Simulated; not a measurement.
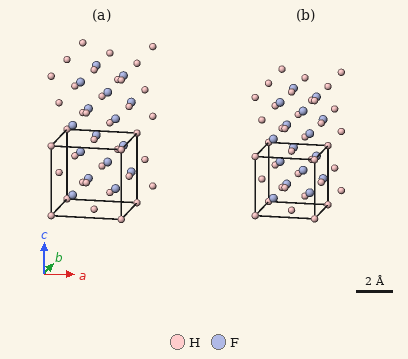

The structure of crystalline HF (built on the BeS-216 type type) before (left) and after (right) a relaxation, at one scale.

The picture is a ball-and-stick view of the conventional cell (4 times the calculation's cell), repeated 1 × 2 × 2 with one cell outlined, seen slightly off an axis. Lengths and directions refer to the drawn axes.

Method: DFT, PBEsol, plane waves, PAW. Settings: plane-wave cutoff 420 eV; k-point mesh 8 × 8 × 8; occupations fermi dirac; smearing width 0.03 eV; no spin polarisation; cell and atoms relaxed; force threshold 0.01 eV/Å; at most 120 steps.

Question: Summarise the run.

Answer: No atom moves by more than 0.005 Å relative to the cell. The volume changes by −39.1 %, with a = b = c 4.086 → 3.464 Å (−15.2 %). The space group stays F-43m (No. 216). After 7 accepted moves (10 points after the start) the energy has fallen by 436 meV per atom. All forces vanish by symmetry, so only the cell relaxes. Pressure: −27.54 GPa at the start and −0.01 GPa at the end. At 3 points the geometry stayed and the basis and grid were re-selected for the new cell (energy shift of 3.7 meV per atom at most each time). The run took 3.5 s on 2 threads of Arm Neoverse V1 (shared host), peak memory 0.26 GiB.

Limits of the set-up: without a dispersion correction the spacing of layers or molecules that only dispersion holds together is unreliable.
